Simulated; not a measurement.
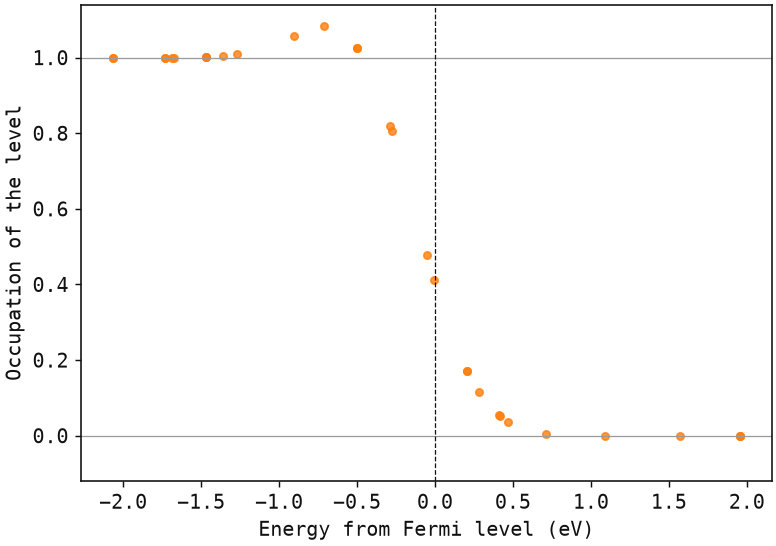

Occupations of the one-electron levels of the k mesh against their energy, from a run on SnSe2, space group Fm-3m, 3 atoms in the cell, fluorite type, with the program.

Which smearing scheme was used (Fermi-Dirac, Gaussian, Methfessel-Paxton or cold), and about what width?

cold (Marzari-Vanderbilt) smearing with a width of 0.5 eV. The occupations overshoot 1 below the Fermi level (up to 1.08) but never turn negative, and they are not symmetric about it.

Is that width safe?

It is wide: energies, forces and moments pick up smearing errors, and small gaps get partly filled, so it should be reduced or extrapolated to zero width.

Time and hardware: the run behind this (3 atoms in its input) took 1.1 s of wall time on 4 threads of Arm Neoverse N1, with a peak memory of 0.36 GiB. The host was shared, so the time is rough. The program was a development build.
